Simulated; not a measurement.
## Ge: a changed input and its effect

System: Ge (4 atoms in the cell).
Method of run 1: DFT PBE, scalar-relativistic, plane waves, PAW, no spin polarisation.

The structure was made by a generator, so it may or may not be a known phase. Text and figures count atoms from 1; the logs count them from 0 in places.

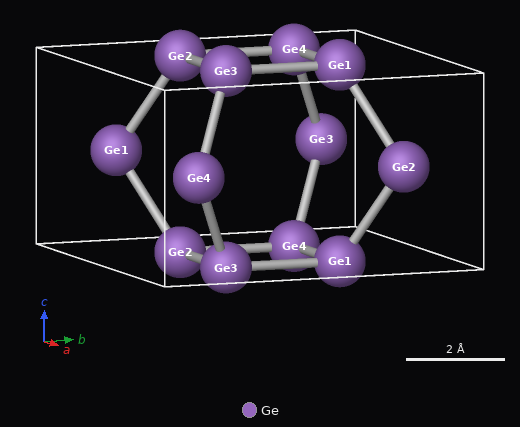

The starting structure (ball-and-stick view of the cell 2 times as large as that of the calculation, set on its symmetry axes, seen slightly off an axis; atoms are numbered from 1 in the order of the input). Near neighbours in the crystal (not all of them lie inside the picture): Ge has 4 Ge at 2.49 to 2.52 Å.

The input, run 1:
```yaml
crystal:
  lattice:
    - [-3.5266607, 3.5266607, 2.0351758]
    - [3.5266607, -3.5266607, 2.0351758]
    - [3.5266607, 3.5266607, -2.0351758]
  atoms:
    - { symbol: Ge, position: [0.678478, 0.678478, 0.356956] }
    - { symbol: Ge, position: [0.321522, 0.321522, 0.643044] }
    - { symbol: Ge, position: [0.321522, 0.678478, 0.0] }
    - { symbol: Ge, position: [0.678478, 0.321522, 0.0] }
basis:
  ecutwfc: 420
kpoints:
  mp_grid: { grid: [14, 14, 14] }
hamiltonian:
  xc: pbe
scf:
  occupations: { method: gaussian, width: 0.1 }
output:
  forces: true
  stress: true
  eigenvalues: true
relax:
  adjacent_minimum: "off"
  f_tol: 0.01
  max_steps: 80
  cell: { stress_tol: 0.05 }
```

Command:
```bash
dft run input.yaml --threads 1 --pin off --max-ram 3072MiB --backend cpu --events-out ev --progress --plain --runs-dir out
```

Hardware: 1 thread of Intel Xeon @ 2.50GHz (Skylake/Cascade Lake), 128 GiB of memory available, shared host.

Output, shortened to warnings, some set-up lines, iterations and results (run 1):
```
Basis set: ecut = 420 eV, 1939 PW (Γ), exchange–correlation on 80×80×80 points (8 copies of the dense FFT grid, shifted against one another)
Symmetry: 16 space group operations
k-points: 244 of 2744
Initial density: superposition of atomic densities (neutral atoms: chi_scale 0, normalization atom), corrected by the library's trained network
[...]
SCF iter   1: F=—  HF=-17179.601815 eV  |F-HF|=—  |Δ(HF+E_count)|=         —  Δρ=1.06e-3  dr2=1.41e-3  ethr=1.77e-3  ⟨swp⟩=5.6  Hψ=31453  notcnv=0
SCF iter   2: F=—  HF=-17179.600599 eV  |F-HF|=—  |Δ(HF+E_count)|=   1.22e-3  Δρ=8.90e-4  dr2=8.20e-4  ethr=2.52e-6  ⟨swp⟩=2.0  Hψ=15840  notcnv=0
SCF iter   3: F=—  HF=-17179.600458 eV  |F-HF|=—  |Δ(HF+E_count)|=   1.41e-4  Δρ=4.99e-4  dr2=3.96e-4  ethr=1.47e-6  ⟨swp⟩=2.0  Hψ=13201  notcnv=0
SCF iter   4: F=—  HF=-17179.600487 eV  |F-HF|=—  |Δ(HF+E_count)|=   2.86e-5  Δρ=2.68e-4  dr2=9.83e-5  ethr=7.07e-7  ⟨swp⟩=2.7  Hψ=14809  notcnv=0
SCF iter   5: F=—  HF=-17179.600451 eV  |F-HF|=—  |Δ(HF+E_count)|=   3.56e-5  Δρ=1.70e-4  dr2=2.39e-5  ethr=1.75e-7  ⟨swp⟩=2.0  Hψ=9916  notcnv=0
[... 8 lines ...]
SCF iter   4: F=—  HF=-17179.600440 eV  |F-HF|=—  |Δ(HF+E_count)|=   8.16e-9  Δρ=6.42e-7  dr2=1.54e-9  ethr=1.71e-11  ⟨swp⟩=2.0  Hψ=10240  notcnv=0
SCF iter   5: F=—  HF=-17179.600440 eV  |F-HF|=—  |Δ(HF+E_count)|=  9.60e-10  Δρ=3.06e-7  dr2=2.34e-10  ethr=2.76e-12  ⟨swp⟩=2.0  Hψ=10282  notcnv=0
SCF iter   6: F=-17179.600440 eV  HF=-17179.600440 eV  |F-HF|=2.18e-11  |Δ(HF+E_count)|=  4.73e-11  Δρ=1.16e-7  dr2=3.10e-11  ethr=1.00e-12  ⟨swp⟩=2.7  Hψ=31519  notcnv=0
SCF 2 converged in 6 iterations: F = -17179.600440 eV  dr2 = 3.10e-11
relax step   2: F+E_penalty+E_count = -17179.60043977 eV  Δ(F+E_penalty+E_count) = -5.550e-8 eV  max|allowed force component| = 1.853e-4 eV/Å  Δτ_max = 0.0000 Å  P = +0.008 …
basis re-selected at this cell: Δ(F+E_penalty+E_count) = -5.550e-8 eV, ΔP = +0.000 GPa vs the last step (what re-selecting the basis moved, of the pressure what is left beyond the Pulay correction that the steps carried, after the strain that the cell walked since its last selection, with what the …
SCF converged after 6 iterations
Free energy (F): -17179.600440 eV
Harris-Foulkes:  -17179.600440 eV  (|F-HF|=2.18e-11)
Internal energy: -17179.599577 eV  (E = F + TS)
E sigma→0 (E₀):  -17179.600008 eV
Entropy (-TS):   -0.000863 eV (-0.216 meV/atom)
Fermi energy:    7.164064 eV
--- Per-component energies (eV) ---
  E_band       = -667.061243
  E_kinetic    = 443.179016
  E_local      = -10444.376911  (includes V_loc(G=0)·N_el)
  E_nonlocal   = 1672.199041
  E_hartree    = 4583.709881
  E_xc         = -300.942796
  E_vxc        = -256.553717  (∫ρ·V_xc dr)
  E_paw        = -8077.947282  (= ΣΔE_a)
  E_vpaw       = -1248.930065  (= ΣTr[D̂ρ^β])
  E_aug_tail   = 0.001554  (compensation charges beyond the density's cutoff)
  E_ewald      = -5055.422080
  E_smearing   = -0.000863  (= −TS)
  E_closure    = -0.000000  (closes the sum)
  Σ components = -17179.600440   (vs F -17179.600440, Δ=0.00e0)
--- Forces (eV/Å), atoms counted from 1 ---
  atom   1  Ge    -0.00018528    -0.00018528     0.00000000
  atom   2  Ge     0.00018528     0.00018528     0.00000000
  atom   3  Ge    -0.00018528     0.00018528     0.00000000
  atom   4  Ge     0.00018528    -0.00018528     0.00000000
  max |Σ_I F_I| component: 9.11e-18 eV/Å
--- Stress (GPa, compression-positive) ---
        0.003134       0.000000       0.000000
        0.000000       0.003134       0.000000
       -0.000000      -0.000000       0.016272
  P = ⅓ Tr σ = 0.0075 GPa (0.075 kbar)
--- Relaxed structure (1 steps of the walk, 1 accepted, 1 SCFs on fresh bases) ---
  F+E_penalty+E_count = -17179.60043977 eV   max|allowed force component| = 1.853e-4 eV/Å   (the final SCF, on the basis selected at the relaxed cell)
  cell:  # Å, volume = 101.2487 Å³
    - [-3.5266607, 3.5266607, 2.0351758]
    - [3.5266607, -3.5266607, 2.0351758]
    - [3.5266607, 3.5266607, -2.0351758]
  atoms:
    - { symbol: Ge, position: [0.678478, 0.678478, 0.35695600000000005] }
    - { symbol: Ge, position: [0.321522, 0.321522, 0.643044] }
    - { symbol: Ge, position: [0.321522, 0.678478, 0.0] }
[...]
```

For run 2 the input was changed thus:
```diff
-  occupations: { method: gaussian, width: 0.1 }
+  occupations: { method: fermi_dirac, width: 0.15 }
-  f_tol: 0.01
-  max_steps: 80
-  cell: { stress_tol: 0.05 }
+  f_tol: 0.001
+  max_steps: 60
+  cell: { stress_tol: 0.01 }
```

What does this change do to the results?

The total energy of run 2 is 0.9 meV per atom higher, which measures the change of settings and not a stability. The volume per atom goes from 25.31 to 25.34 Å³. The SCF takes 26 iterations over all geometry steps against 14. On the same kind of shared host run 2 took about 1.8 times as long.

Output, shortened to warnings, some set-up lines, iterations and results (run 2):
```
Basis set: ecut = 420 eV, 1939 PW (Γ), exchange–correlation on 80×80×80 points (8 copies of the dense FFT grid, shifted against one another)
Symmetry: 16 space group operations
k-points: 244 of 2744
Initial density: superposition of atomic densities (neutral atoms: chi_scale 0, normalization atom), corrected by the library's trained network
[...]
SCF iter   1: F=—  HF=-17179.610572 eV  |F-HF|=—  |Δ(HF+E_count)|=         —  Δρ=1.06e-3  dr2=1.42e-3  ethr=1.77e-3  ⟨swp⟩=5.3  Hψ=32373  notcnv=0
SCF iter   2: F=—  HF=-17179.609414 eV  |F-HF|=—  |Δ(HF+E_count)|=   1.16e-3  Δρ=9.27e-4  dr2=8.59e-4  ethr=2.53e-6  ⟨swp⟩=2.0  Hψ=16004  notcnv=0
SCF iter   3: F=—  HF=-17179.609263 eV  |F-HF|=—  |Δ(HF+E_count)|=   1.51e-4  Δρ=5.27e-4  dr2=4.23e-4  ethr=1.53e-6  ⟨swp⟩=2.0  Hψ=13608  notcnv=0
SCF iter   4: F=—  HF=-17179.609318 eV  |F-HF|=—  |Δ(HF+E_count)|=   5.51e-5  Δρ=2.84e-4  dr2=7.40e-5  ethr=7.55e-7  ⟨swp⟩=2.0  Hψ=15450  notcnv=0
SCF iter   5: F=—  HF=-17179.609260 eV  |F-HF|=—  |Δ(HF+E_count)|=   5.77e-5  Δρ=1.46e-4  dr2=1.76e-5  ethr=1.32e-7  ⟨swp⟩=2.0  Hψ=15311  notcnv=0
[... 24 lines ...]
SCF iter   6: F=—  HF=-17179.609276 eV  |F-HF|=—  |Δ(HF+E_count)|=  4.73e-11  Δρ=1.91e-7  dr2=1.89e-11  ethr=1.00e-12  ⟨swp⟩=2.3  Hψ=14878  notcnv=0
SCF iter   7: F=—  HF=-17179.609276 eV  |F-HF|=—  |Δ(HF+E_count)|=  1.46e-11  Δρ=6.45e-8  dr2=2.14e-12  ethr=1.00e-12  ⟨swp⟩=1.0  Hψ=8540  notcnv=0
SCF iter   8: F=-17179.609276 eV  HF=-17179.609276 eV  |F-HF|=7.28e-12  |Δ(HF+E_count)|=  7.28e-12  Δρ=1.87e-8  dr2=1.57e-13  ethr=1.00e-12  ⟨swp⟩=4.5  Hψ=30372  notcnv=0
SCF 4 converged in 8 iterations: F = -17179.609276 eV  dr2 = 1.57e-13
relax step   4: F+E_penalty+E_count = -17179.60927584 eV  Δ(F+E_penalty+E_count) = -1.594e-5 eV  max|allowed force component| = 9.839e-5 eV/Å  Δτ_max = 0.0000 Å  P = -0.000 …
basis re-selected at this cell: Δ(F+E_penalty+E_count) = -1.594e-5 eV, ΔP = -0.000 GPa vs the last step (what re-selecting the basis moved, of the pressure what is left beyond the Pulay correction that the steps carried, after the strain that the cell walked since its last selection, with what the …
SCF converged after 8 iterations
Free energy (F): -17179.609276 eV
Harris-Foulkes:  -17179.609276 eV  (|F-HF|=7.28e-12)
Internal energy: -17179.583695 eV  (E = F + TS)
E sigma→0 (E₀):  -17179.596485 eV
Entropy (-TS):   -0.025581 eV (-6.395 meV/atom)
Fermi energy:    7.187209 eV
--- Per-component energies (eV) ---
  E_band       = -667.824918
  E_kinetic    = 443.106151
  E_local      = -10446.911162  (includes V_loc(G=0)·N_el)
  E_nonlocal   = 1672.072619
  E_hartree    = 4584.548082
  E_xc         = -300.924004
  E_vxc        = -256.522408  (∫ρ·V_xc dr)
  E_paw        = -8077.803871  (= ΣΔE_a)
  E_vpaw       = -1248.667883  (= ΣTr[D̂ρ^β])
  E_aug_tail   = 0.001577  (compensation charges beyond the density's cutoff)
  E_ewald      = -5053.673086
  E_smearing   = -0.025581  (= −TS)
  E_closure    = 0.000000  (closes the sum)
  Σ components = -17179.609276   (vs F -17179.609276, Δ=0.00e0)
--- Forces (eV/Å), atoms counted from 1 ---
  atom   1  Ge    -0.00009839    -0.00009839     0.00000000
  atom   2  Ge     0.00009839     0.00009839     0.00000000
  atom   3  Ge    -0.00009839     0.00009839     0.00000000
  atom   4  Ge     0.00009839    -0.00009839     0.00000000
  max |Σ_I F_I| component: 2.52e-17 eV/Å
--- Stress (GPa, compression-positive) ---
        0.000358      -0.000000       0.000000
       -0.000000       0.000358       0.000000
        0.000000       0.000000      -0.001017
  P = ⅓ Tr σ = -0.0001 GPa (-0.001 kbar)
--- Relaxed structure (3 steps of the walk, 3 accepted, 1 SCFs on fresh bases) ---
  F+E_penalty+E_count = -17179.60927584 eV   max|allowed force component| = 9.839e-5 eV/Å   (the final SCF, on the basis selected at the relaxed cell)
  cell:  # Å, volume = 101.3495 Å³
    - [-3.527696785771982, 3.527696785771982, 2.0360061824754503]
    - [3.527696785771982, -3.527696785771982, 2.0360061824754503]
    - [3.527696785771982, 3.527696785771982, -2.0360061824754503]
  atoms:
    - { symbol: Ge, position: [0.678458354143977, 0.678458354143977, 0.35691670828795397] }
[...]
```

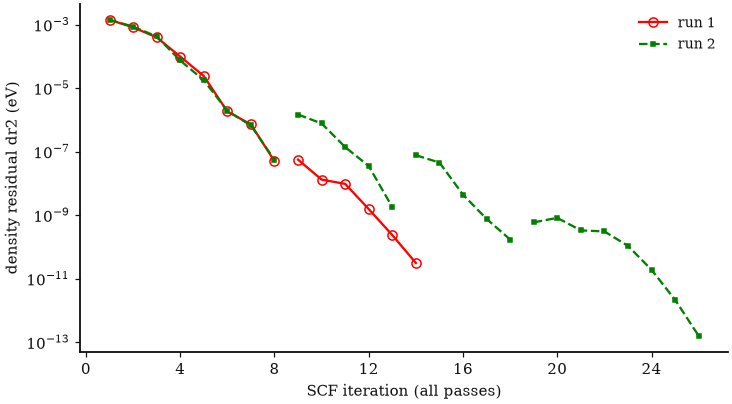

Convergence of the two runs: density residual dr2 against the SCF iteration. A break in a curve parts two SCF passes. Run 1 takes 14 iterations in all, and run 2 takes 26.

The two runs side by side:

```tsv
quantity	run 1	run 2
outcome	converged	converged
free energy per atom (eV)	−4294.9001	−4294.9023
energy per atom, smearing taken to zero (eV)	−4294.9000	−4294.8991
gap on the mesh (eV)	0.00	0.00
pressure (GPa)	0.01	0.00
volume per atom (Å³)	25.31	25.34
largest force (eV/Å)	0.000	0.000
SCF iterations	14	26
irreducible k-points	244	244
wall time (shared host)	91 s	2.7 min
```
